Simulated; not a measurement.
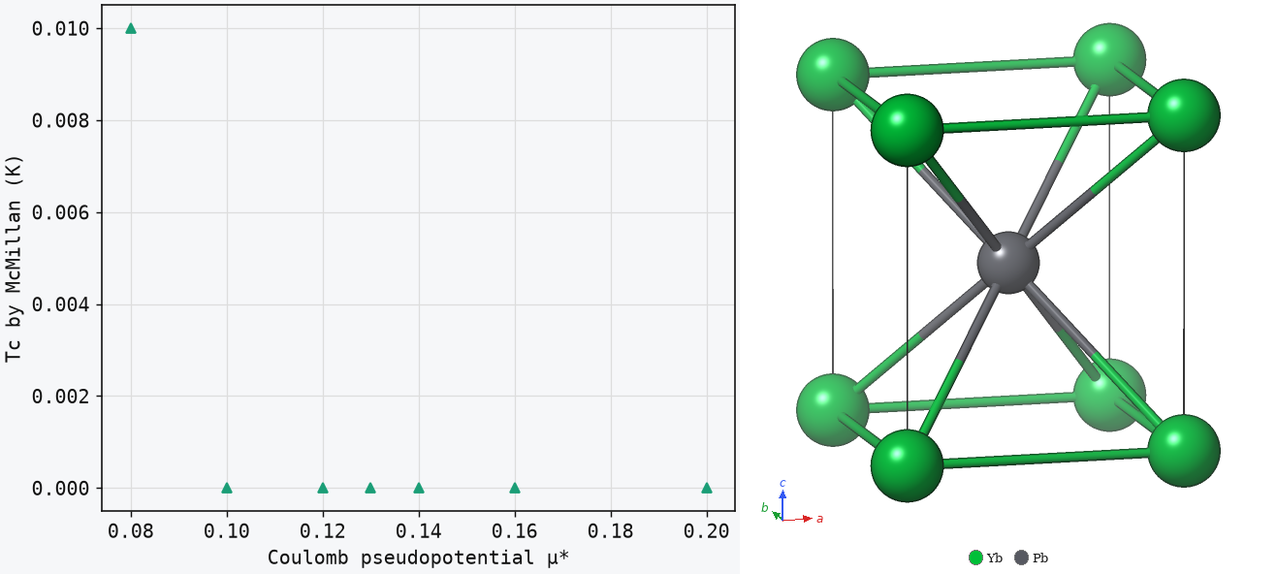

The figure shows the Tc by McMillan against Coulomb pseudopotential μ* for YbPb, space group P4/mmm (No. 123) (cell built by us, not taken from a database). The cell is drawn beside the plot.

Structure:
```yaml
crystal:
  lattice:
    - [3.58483, 0.00000, 0.00000]
    - [0.00000, 3.58483, 0.00000]
    - [0.00000, 0.00000, 4.28428]
  atoms:
    - { symbol: Yb, position: [0.00000, 0.00000, 0.00000] }
    - { symbol: Pb, position: [0.50000, 0.50000, 0.50000] }
```

Method: plane-wave density functional theory, PAW datasets, Methfessel-Paxton smearing 0.2 eV: electron-phonon coupling from a displaced supercell and closed forms of the transition temperature against the Coulomb pseudopotential; spin fluctuations left out. Level: PBEsol, no spin polarisation.

- PAW set: soft_2
- wave cutoff: 420 eV
- k mesh: 10×10×8
- supercell: (2, 2, 2)
- fine mesh: 20×20×16

The Tc by Allen–Dynes equals the Tc by McMillan.

### Read off the course of the Tc by McMillan.

It falls from 0.01 K at Coulomb pseudopotential μ* 0.08 to 0.00 K at 0.20.

### What does the calculation give for the electron-phonon coupling λ?

0.242.

Caveats: 4f levels without a Hubbard U lie too near the Fermi level; no spin-orbit coupling, which matters for these elements; not converged in the fine mesh; small supercell, couplings not converged in it.

The computed values:

| Coulomb pseudopotential μ* | Tc by McMillan (K) |
| --- | --- |
| 0.08 | 0.01 |
| 0.10 | 0.00 |
| 0.12 | 0.00 |
| 0.13 | 0.00 |
| 0.14 | 0.00 |
| 0.16 | 0.00 |
| 0.20 | 0.00 |

The PBEsol phonon run behind this needed 9.9 min of wall time on 8 threads of Arm Neoverse V1, with a peak memory of 10 GiB. Launch command: `dft run input.yaml --threads 8 --pin off --max-ram 15360MiB --backend cpu --events-out ev --progress --plain --runs-dir out`. The host was shared, so the time is rough. The program was a development build.
